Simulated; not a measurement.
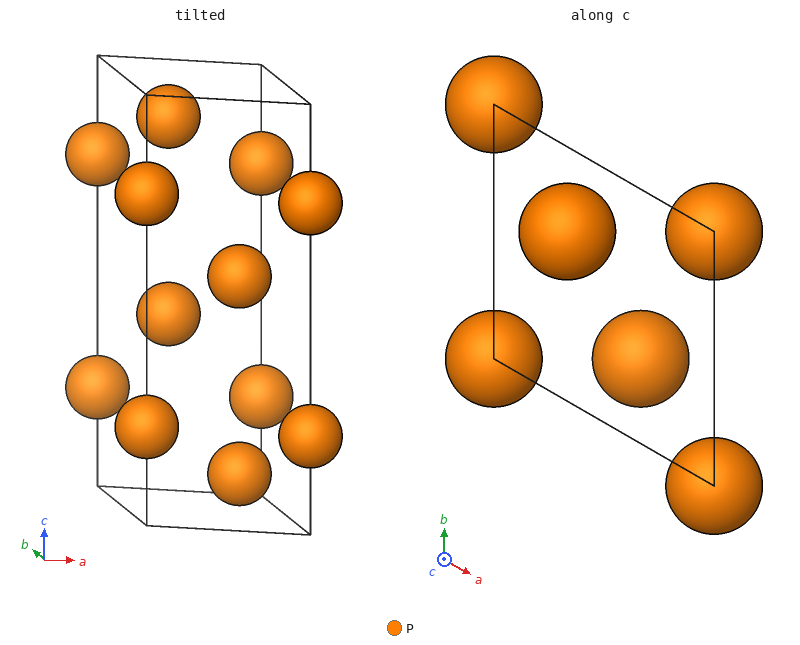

We look at a spheres-only model of the crystal slightly off an axis and along the c axis. The wireframe shows the conventional unit cell. Cell: a = 3.48 Å, b = 3.48 Å, c = 9.21 Å, α = 90.00°, β = 90.00°, γ = 120.00°.

The model was built from a structure type filled with this element by a generator (whether the element takes this form wasn't checked). Earlier steps of the study may have refined or changed the cell and positions. It went into a calculation with the program.

What structure is drawn here?

Answer. The element is phosphorus. Its lattice is rhombohedral (trigonal R), its space group R-3m (No. 166). Among the common structure types it is α-arsenic (A7) type. The cell holds six atoms. The neighbours of P are three P in a trigonal pyramidal arrangement at about 2.3 Å.

The calculation used an electronic-structure code, DFT r2SCAN, scalar-relativistic, plane waves, PAW, with an energy cutoff of 500 eV, k-points about 0.12 Å⁻¹ apart, Gaussian smearing of 0.1 eV, no spin polarisation.

Metal or not?

Answer. No gap: in this calculation bands cross the Fermi level.

Is this the optimised geometry for these settings?

Answer. No. The largest force is 0.20 eV/Å, on P. The pressure is -1.3 GPa, so the cell would contract.

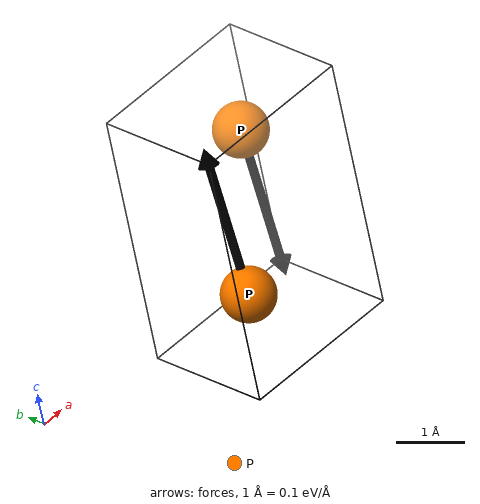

The forces as arrows. The run's cell of 2 atoms is drawn in a reduced setting, so axes and origin can differ from the first picture.

The r2SCAN single point behind this (2 atoms in its input) took 78 s of wall time on one thread of Arm Neoverse V1, with a peak memory of 0.62 GiB. Command: `dft run input.yaml --threads 1 --pin off --max-ram 2560MiB --backend cpu --events-out ev --progress --plain --runs-dir out`. The host was shared with other jobs. The program was a development build.
